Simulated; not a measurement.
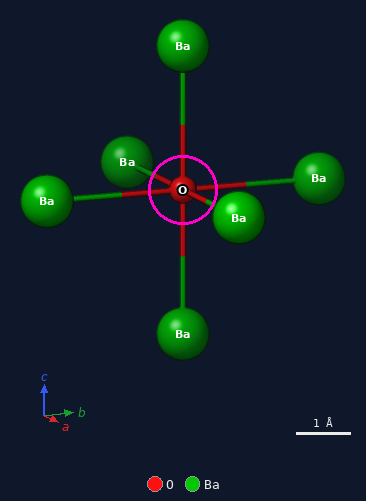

Perfect BaO. A ball-and-stick model of the atoms within 3.3 Å of one point, seen slightly off an axis.

The calculation used DFT, PBEsol, PAW, plane waves. Set-up: plane-wave cutoff 420 eV; k-point mesh 1 × 1 × 1; mesh shifted by (0.25, 0.25, 0.25); no spin polarisation. Fermi-Dirac smearing of 0.01 eV. A uniform background neutralises the charged cell. The axes drawn are those of the host's conventional cell.

An oxygen atom is taken out (a vacancy) at the ringed place, in charge state +2. The supercell has 64 sites, and the atoms are relaxed at the host's cell.

Question: How do the neighbours respond?

Answer: Around the empty O site the host had 6 Ba at 2.75 Å; after relaxation the nearest atoms are 6 Ba at 2.95 Å. Of the host's atoms, a barium atom moves furthest from its site, by 0.21 Å.

The relaxed defect, seen from the same direction:

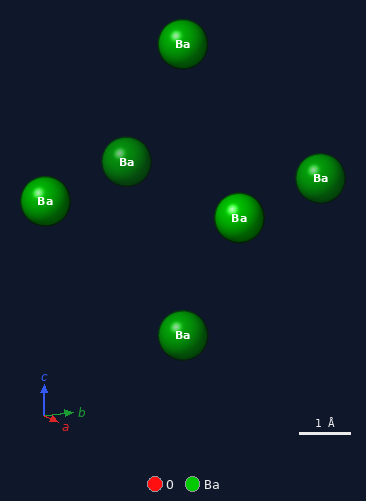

Limits of the set-up: the cell is charged, on a uniform background, and energies carry no finite-size correction.

The PBEsol relaxation behind this (63 atoms in its input) took 3.8 s of wall time on one NVIDIA GB200 GPU, with 8 threads of Arm Neoverse V2. Launch command: `dft run in.yaml --threads 8 --pin off --max-ram 118750MiB --runs-dir r --events-out ev --progress --plain --backend cuda --devices 0, --max-vram 170GiB`. The machine was shared, and the program was a development build.
